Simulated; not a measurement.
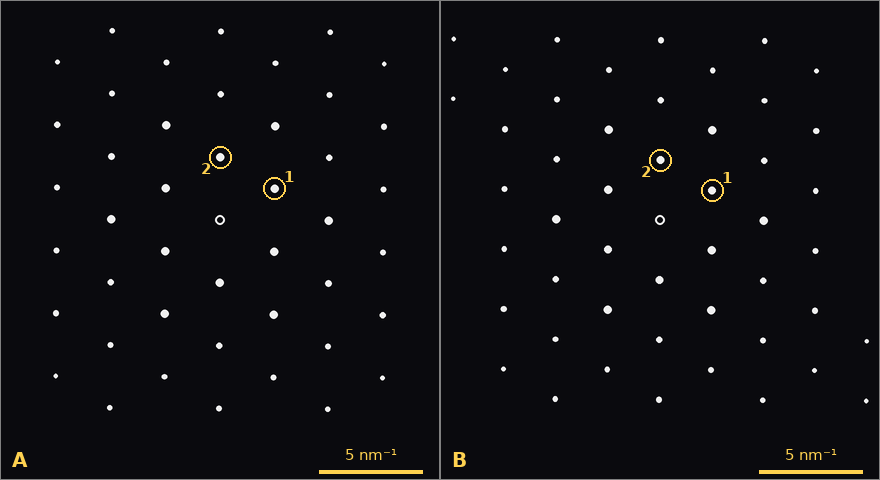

Kinematic electron diffraction patterns (300 kV, B = 0.5 Å², same scale) along [001] of the run's own cell, for the start and the end of one relaxation of HfBe2 with DFT PBE, scalar-relativistic, plane waves, PAW. k mesh 12×12×16. The start is a generated model structure, and the relaxation ends in the nearest stationary point of its symmetry, not necessarily the ground state. Spot 1 is -1 0 0 and spot 2 is 0 -1 0 in both.

Start structure:

```yaml
crystal:
  lattice:
    - [3.96423, 0.00000, 0.00000]
    - [-1.98212, 3.43312, 0.00000]
    - [0.00000, 0.00000, 2.84284]
  atoms:
    - { symbol: Hf, position: [0.00000, 0.00000, 0.00000] }
    - { symbol: Be, position: [0.33333, 0.66667, 0.47830] }
    - { symbol: Be, position: [0.66667, 0.33333, 0.52170] }
```

### Which pattern belongs to the start structure, and which to the relaxed one?

B is the start: its cell gives d(1) = 3.433 Å, d(2) = 3.433 Å and an angle of 60.0°. A is the relaxed structure, with d(1) = 3.272 Å (-4.7 %), d(2) = 3.272 Å (-4.7 %) and 60.0°.

### Summarise the relaxation behind the change.

The volume changed by +1.8 % to 13.12 Å³ an atom; with the mean shift removed, the atoms moved by up to 0.07 Å relative to the cell; the space group went from P-3m1 (No. 164) to P6/mmm (No. 191); the free energy fell by 100 meV an atom. Relaxed cell: a = 3.778 Å, b = 3.778 Å, c = 3.185 Å, α = 90.00°, β = 90.00°, γ = 120.00°.

The PBE cell relaxation behind this (3 atoms in its input) took 40 s of wall time on one thread of Intel Xeon 6975P-C (Granite Rapids), with a peak memory of 0.52 GiB. The command was `dft run input.yaml --threads 1 --pin off --max-ram 2560MiB --backend cpu --events-out ev --progress --plain --runs-dir out`. The host was shared, and the program was a development build.
